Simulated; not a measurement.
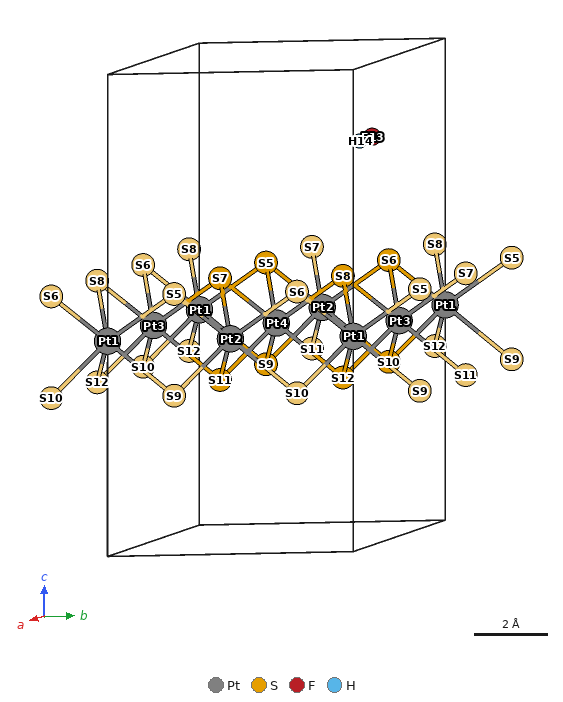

Fig. 1: The input geometry (ball-and-stick view of the cell of the calculation, with the vacuum cut short, seen slightly off an axis; neighbours outside the cell are drawn fainter; atoms are numbered from 1 in the order of the input). An atom can appear more than once, as a periodic image.

**Pt4HS8F: single-point calculation (part 1 of 2)**

- system: Pt4HS8F (slab, 14 atoms in the cell)
- method: DFT PBE+D3(BJ), scalar-relativistic, plane waves, PAW, PAW set soft_1, no spin polarisation

Figures and captions count atoms from 1; the log counts them from 0 in places.

## What the program printed
```
Engine: dft, aarch64-unknown-linux-gnu
Pseudopotentials: kind: paw
Pseudopotential: Pt, paw, valence charge 18, recommended cutoff 420 eV (normal), [file]
Pseudopotential: S, paw, valence charge 6, recommended cutoff 420 eV (normal), [file]
Pseudopotential: F, paw, valence charge 7, recommended cutoff 420 eV (normal), [file]
Pseudopotential: H, paw, valence charge 1, recommended cutoff 420 eV (normal), [file]
Functional definition: PBE
  parameter kappa = 0.804
  parameter beta = 0.06672455060314922
  exchange = pbe_x(kappa = kappa, mu = beta*pi^2/3)
  correlation = pbe_c(beta = beta)
Crystal: 14 atoms, lattice volume = 848.346 Å³
Basis set: ecut = 420 eV, 16605 PW (Γ), exchange–correlation on 96×96×288 points (8 copies of the dense FFT grid, shifted against one another)
Bands: 78, of which v1, the nominal top of the filled ones, is band 64 counted from 1 (63 counted from 0)
Symmetry: 1 space group operations
Space group: P1 (ITA 1), of the structure as read, at distance tolerance 9.5e-5 Å
k-points: 20 of 36 (time reversal used)
Non-local potential: Pt, projectors of the file, l = 0: 3, l = 1: 2, l = 2: 2, l = 3: 1
Non-local potential: S, projectors of the file, l = 0: 2, l = 1: 2, l = 2: 1
Non-local potential: F, projectors of the file, l = 0: 2, l = 1: 2, l = 2: 1
Non-local potential: H, projectors of the file, l = 0: 2, l = 1: 1
PAW form: soft (Blöchl's): semilocal exchange-correlation on the pseudo side does not see the compensation charge
PAW one-centre angular grid: Pt, 590 points (default); XC on 64 Gauss nodes
PAW one-centre angular grid: S, 110 points (default); XC on 64 Gauss nodes
PAW one-centre angular grid: F, 110 points (default); XC on 64 Gauss nodes
PAW one-centre angular grid: H, 110 points (default); XC on 64 Gauss nodes
Initial wavefunctions: pseudopotential atomic-orbital guess
Functional: x = pbe(κ = 0.804, μ = 0.2195149727645171), c = pbe(β = 0.06672455060314922)
SCF iter   1: F=—  HF=-58145.151072 eV  |F-HF|=—  |Δ(HF+E_count)|=         —  Δρ=5.04e-2  dr2=2.76e1  ethr=3.10e-3  p=-0.000 e·Å  D=-8.29e-7 V/Å  ΔV_dip=0.00 eV  dr2_dipole=1.83e-4  V_vac-E_F(+/−)=4.70/4.70 eV  ⟨swp⟩=9.2  Hψ=7863  notcnv=0
efield: sawtooth ramp at fractional position 0.8264 (placed from the atoms, in the widest stretch of the axis that holds none; the zero of the levels goes with the place), width 0.0400; the density the first Hamiltonian is built on has a dipole p = -0.000 e·Å; the dipole correction subtracts the counter field D = -8.29e-7 V/Å, which shifts the + side's vacuum level by +0.00 eV against the − side's; the planar-averaged density in the ramp window peaks in size at 6.3e-6 e/Å³
preconditioner: auto → LDOS  [metal: Δε(μ)=0.029 eV  Ē_g=8.237 eV  σ=0.100 eV  W_gap=0.16  n_scr=108 (ndim 8)  ℏωp=12.4 eV  f_vac=0.658  D(μ)=9.39/eV (n_scr^D=50)  β→1.0]
SCF iter   2: F=—  HF=-58142.874493 eV  |F-HF|=—  |Δ(HF+E_count)|=    2.28e0  Δρ=3.95e-2  dr2=9.25e0  ethr=3.10e-3  p=0.008 e·Å  D=1.64e-3 V/Å  ΔV_dip=-0.03 eV  dr2_dipole=1.90e-3  V_vac-E_F(+/−)=4.90/4.93 eV  ⟨swp⟩=3.2  Hψ=4575  notcnv=0  defer=120
SCF iter   3: F=—  HF=-58140.748397 eV  |F-HF|=—  |Δ(HF+E_count)|=    2.13e0  Δρ=1.73e-2  dr2=1.70e0  ethr=3.10e-3  p=-0.133 e·Å  D=-2.85e-2 V/Å  ΔV_dip=0.59 eV  dr2_dipole=7.32e-3  V_vac-E_F(+/−)=5.68/5.08 eV  ⟨swp⟩=3.4  Hψ=3519  notcnv=0  defer=120
SCF iter   4: F=—  HF=-58140.304176 eV  |F-HF|=—  |Δ(HF+E_count)|=   4.44e-1  Δρ=4.07e-3  dr2=1.40e-1  ethr=1.33e-3  p=-0.040 e·Å  D=-8.52e-3 V/Å  ΔV_dip=0.18 eV  dr2_dipole=7.19e-5  V_vac-E_F(+/−)=5.32/5.14 eV  ⟨swp⟩=2.8  Hψ=2380  notcnv=0  defer=120
SCF iter   5: F=—  HF=-58140.275528 eV  |F-HF|=—  |Δ(HF+E_count)|=   2.86e-2  Δρ=9.96e-4  dr2=8.93e-3  ethr=1.09e-4  p=-0.014 e·Å  D=-3.02e-3 V/Å  ΔV_dip=0.06 eV  dr2_dipole=4.40e-5  V_vac-E_F(+/−)=5.22/5.16 eV  ⟨swp⟩=2.1  Hψ=2801  notcnv=0  defer=120
SCF iter   6: F=—  HF=-58140.273990 eV  |F-HF|=—  |Δ(HF+E_count)|=   1.54e-3  Δρ=1.70e-4  dr2=1.31e-4  ethr=6.98e-6  p=-0.007 e·Å  D=-1.57e-3 V/Å  ΔV_dip=0.03 eV  dr2_dipole=2.00e-6  V_vac-E_F(+/−)=5.21/5.17 eV  ⟨swp⟩=3.0  Hψ=2767  notcnv=0  defer=120
SCF iter   7: F=—  HF=-58140.274326 eV  |F-HF|=—  |Δ(HF+E_count)|=   3.35e-4  Δρ=3.52e-5  dr2=1.10e-5  ethr=1.02e-7  p=-0.004 e·Å  D=-8.37e-4 V/Å  ΔV_dip=0.02 eV  dr2_dipole=9.03e-9  V_vac-E_F(+/−)=5.20/5.18 eV  ⟨swp⟩=3.0  Hψ=2727  notcnv=0  defer=120
SCF iter   8: F=—  HF=-58140.274172 eV  |F-HF|=—  |Δ(HF+E_count)|=   1.54e-4  Δρ=8.24e-6  dr2=5.20e-7  ethr=8.59e-9  p=-0.004 e·Å  D=-7.49e-4 V/Å  ΔV_dip=0.02 eV  dr2_dipole=4.44e-9  V_vac-E_F(+/−)=5.20/5.18 eV  ⟨swp⟩=2.0  Hψ=2236  notcnv=0  defer=120
SCF iter   9: F=—  HF=-58140.274173 eV  |F-HF|=—  |Δ(HF+E_count)|=   1.06e-6  Δρ=3.97e-6  dr2=3.04e-7  ethr=7.81e-11  p=-0.003 e·Å  D=-7.19e-4 V/Å  ΔV_dip=0.01 eV  dr2_dipole=3.72e-9  V_vac-E_F(+/−)=5.20/5.18 eV  ⟨swp⟩=24.4  Hψ=16065  notcnv=0
SCF iter  10: F=-58140.274173 eV  HF=-58140.274173 eV  |F-HF|=3.67e-8  |Δ(HF+E_count)|=   8.83e-8  Δρ=1.51e-6  dr2=3.76e-8  ethr=7.81e-11  p=-0.003 e·Å  D=-7.19e-4 V/Å  ΔV_dip=0.01 eV  dr2_dipole=5.16e-11  V_vac-E_F(+/−)=5.20/5.18 eV  ⟨swp⟩=10.3  Hψ=13202  notcnv=0
SCF 1 converged in 10 iterations: F = -58140.274173 eV  dr2 = 3.76e-8
  greatest PAW one-centre occupation: 1.000 electrons in one spin orbital (limit 2), on the Pt atom at site 1 (counted from 0), in its partial waves of l = 0
```

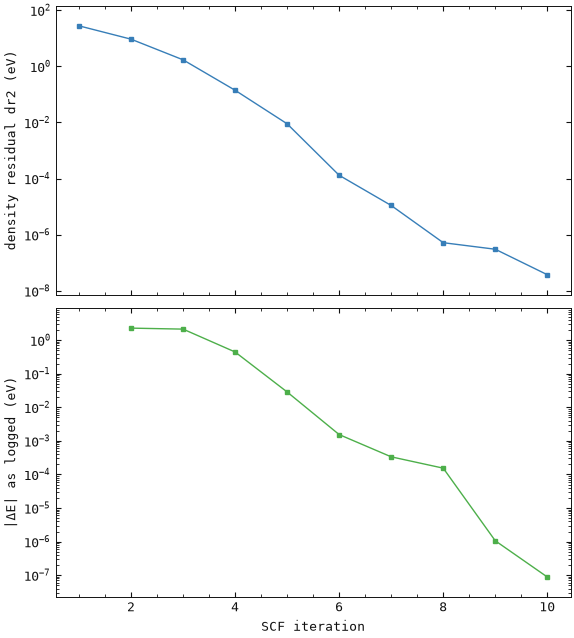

Fig. 2: Convergence of the self-consistent field: density residual dr2 and size of the energy change against the SCF iteration. The residual falls at every step.

```
WARN: The output density's exchange-correlation potential varies sharply where the density is thin. Do not read a vacuum level from v_tot or v_xc, or from such a field of the output density. On a cell that repeats whose density bears no net charge and no dipole along the vacuum's axis use v_es (v_loc + v_h of the components); under efield.dipole_correction with no amplitude use v_es + v_field, which holds any external_charges[].barrier, or the levels of the report's work_function block, which leave it out; under a non-zero efield.amplitude the vacuum is tilted and has no level; on a cell that repeats and bears such a dipole with no correction it is tilted too, and efield.dipole_correction with no amplitude gives each side of its ramp a level where efield: is served; in a cell that repeats whose density bears a net charge (total_charge, or a fill off its count) it is curved and has none; of a slab under crystal.periodic whose density bears no net charge use v_es, which has a level on each side, short of where the two are joined; of another it falls or rises all the way out and has none; of a slab beside external_charges read slab_vacuum_level instead, which it has where they leave it neutral. The grid or the basis barely resolves most such structure, and the values can differ between equally converged runs; as a rule a tighter scf.convergence.dr2_threshold does not remove it. Where the density itself ripples (under the LDA too) a higher basis.ecutwfc lessens it. The files hold the spikes' plane waves up to the density's cutoff. Files: v_tot_of_output_density and the like, and their columns of v_z.tsv (output.write_potential); v_xc_of_output_density and the like, and their columns of v_comp_z.tsv (output.write_potential_components). Measured: with its Gaussian average of σ = 0.25 Å subtracted twice, the exchange-correlation potential is over 0.1 eV at 893 of the grid points where the equally averaged density (valence and model cores) is under 1e-3 e/Å³, and 0.429 eV at the most among them, at an averaged density of 9.4e-4 e/Å³. The input density's (outcome.potential() and, of a run that writes arrays, v_tot and v_xc) is over 0.1 eV, so measured, at 837 points of its own thin density, 0.429 eV at the most. See output.write_potential in the manual, Limitations
SCF converged after 10 iterations
Free energy (F): -58140.274173 eV
Harris-Foulkes:  -58140.274173 eV  (|F-HF|=3.67e-8)
Internal energy: -58140.244712 eV  (E = F + TS)
E sigma→0 (E₀):  -58140.259442 eV
Entropy (-TS):   -0.029461 eV (-2.104 meV/atom)
Fermi energy:    -0.803882 eV
Dipole field:    D = -0.000714 V/Å  (p = -0.003349 e·Å, saw-weighted, corrected)
Work function:   Φ+ = 5.1973 eV   Φ− = 5.1825 eV
Levels:          The Fermi level and band energies are counted from a zero that moves with the ramp; work functions are not
--- Per-component energies (eV) ---
  E_band       = -2763.429577
  E_kinetic    = 3425.706845
  E_local      = -86367.755300  (includes V_loc(G=0)·N_el)
  E_nonlocal   = 1180.540716
  E_hartree    = 41130.786710
  E_xc         = -1715.304507
  E_vxc        = -1842.704678  (∫ρ·V_xc dr)
  E_paw        = -43008.626183  (= ΣΔE_a)
  E_vpaw       = -1420.674741  (= ΣTr[D̂ρ^β])
  E_aug_tail   = 0.004119  (compensation charges beyond the density's cutoff)
  E_efield     = 0.000001  (sawtooth field / dipole correction)
  E_vefield    = -0.135922  (∫n·V_field dr)
  E_ewald      = 27217.861529
  E_disp       = -3.458642  (pairwise vdW)
  E_smearing   = -0.029461  (= −TS)
  E_closure    = 0.000000  (closes the sum)
  Σ components = -58140.274173   (vs F -58140.274173, Δ=0.00e0)
--- Forces (eV/Å), atoms counted from 1 ---
  atom   1  Pt     0.02252976    -0.00129365     0.00494539
  atom   2  Pt    -0.00379194     0.01011875     0.01479509
  atom   3  Pt    -0.01610124     0.00217216     0.00692764
  atom   4  Pt     0.00060017    -0.01206898    -0.00647543
  atom   5  S     -0.00354756    -0.00193128    -0.01523240
  atom   6  S     -0.00854961    -0.00112239    -0.02999497
  atom   7  S      0.00584667     0.00044705    -0.01564237
  atom   8  S     -0.00082783     0.00369766     0.01128632
  atom   9  S      0.00477767     0.00014404     0.01821944
  atom  10  S     -0.00044176     0.00273141     0.03070862
  atom  11  S     -0.00479791    -0.00009872     0.02103468
  atom  12  S     -0.00051089    -0.00289156     0.00766108
  atom  13  F     -0.12778451     0.00019261    -0.02094913
  atom  14  H      0.13258671    -0.00009541    -0.02727819
  max |Σ_I F_I| component: 1.23e-5 eV/Å
--- Band table (eV; the first three rows and the last of 20) ---
  k-point 0: bands = ["-100.0782", "-100.0777", "-100.0763", "-100.0757", "-54.4974", "-54.4939", "-54.4928", "-54.4920", "-54.1226", "-54.1223", "-54.1219", "-54.0990", "-54.0985", "-54.0979", "-54.0902", "-54.0902", "-25.7073", "-16.0505", "-14.6841", "-14.6834", "-14.6832", "-14.1418", "-13.6797", "-13.6785", "-13.6778", "-9.0691", "-7.8852", "-7.8847", "-7.8842", "-7.5740", "-6.4017", "-6.4015", "-6.4010", "-6.3860", "-6.3858", "-6.3856", "-6.3691", "-6.3655", "-6.3633", "-6.2011", "-6.2011", "-5.4783", "-5.4783", "-5.2980", "-5.2898", "-4.4608", "-4.4606", "-4.4604", "-3.8116", "-3.8076", "-3.8040", "-3.6241", "-3.6185", "-3.6132", "-3.2946", "-2.7470", "-2.7453", "-2.7441", "-2.6426", "-2.3733", "-2.3732", "-2.3729", "-0.4508", "-0.4507", "-0.0772", "-0.0772", "0.2716", "0.2788", "0.2837", "0.5915", "0.5920", "0.5929", "2.3913", "2.7202", "2.7292", "2.7383", "3.0660", "3.9772"]
```

Timing: the PBE+D3(BJ) single point behind this (14 atoms in its input) needed 1.7 min on 2 threads of Arm Neoverse V1, with a peak memory of 1.6 GiB. Launch command: `dft run input.yaml --threads 2 --pin off --max-ram 6144MiB --backend cpu --events-out ev --progress --plain --runs-dir out`. The host was shared with other jobs. The program was a development build.
